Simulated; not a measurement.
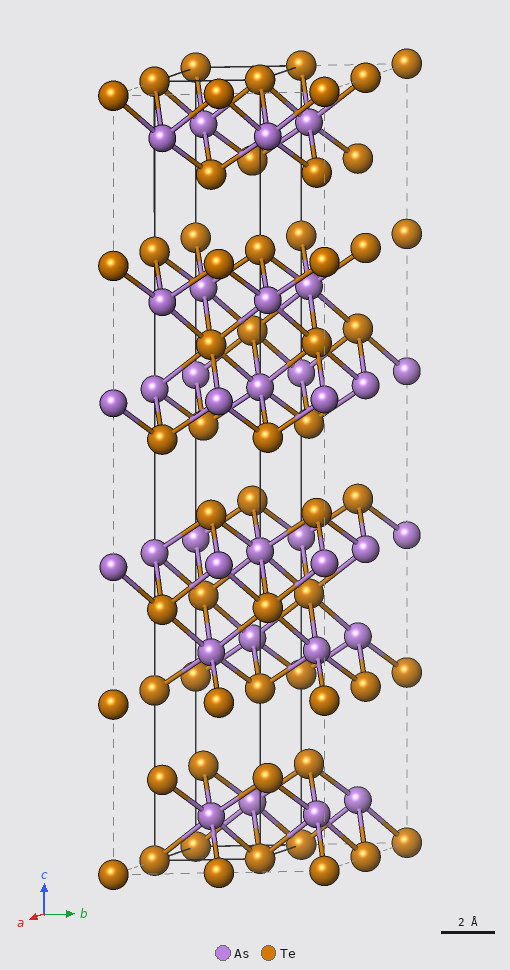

A ball-and-stick picture of a crystal structure, seen slightly off an axis. The drawing covers 2×2×1 cells, and the solid lines enclose one conventional unit cell.

Te3As2, space group R-3m (No. 166), a = 4.04 Å, b = 4.04 Å, c = 29.92 Å, α = 90.00°, β = 90.00°, γ = 120.00°.

Setup: DFT, r2SCAN, plane waves, PAW; plane waves up to 500 eV, k-points about 0.23 Å⁻¹ apart, no spin polarisation.

### What does the calculation say: metal or gapped?

A semiconductor at this level, with a gap of 0.31 eV, indirect; the smallest direct gap is 0.34 eV.

### Would the cell expand or shrink if it could?

The computed pressure is 1.0 GPa (compressed: it would expand).

It goes back to a structure type filled with these elements by a generator (whether the compound takes this form wasn't checked). Earlier steps of the study may have refined or changed the cell and positions. The program was used for an electronic-structure calculation on it.

Cost: the r2SCAN single point behind this (5 atoms in its input) took 14 s on 2 threads of Intel Xeon 6975P-C (Granite Rapids). Command: `dft run input.yaml --threads 2 --pin off --max-ram 2211MiB --backend cpu --events-out ev --progress --plain --runs-dir out`. The host was shared, and the program was a development build.
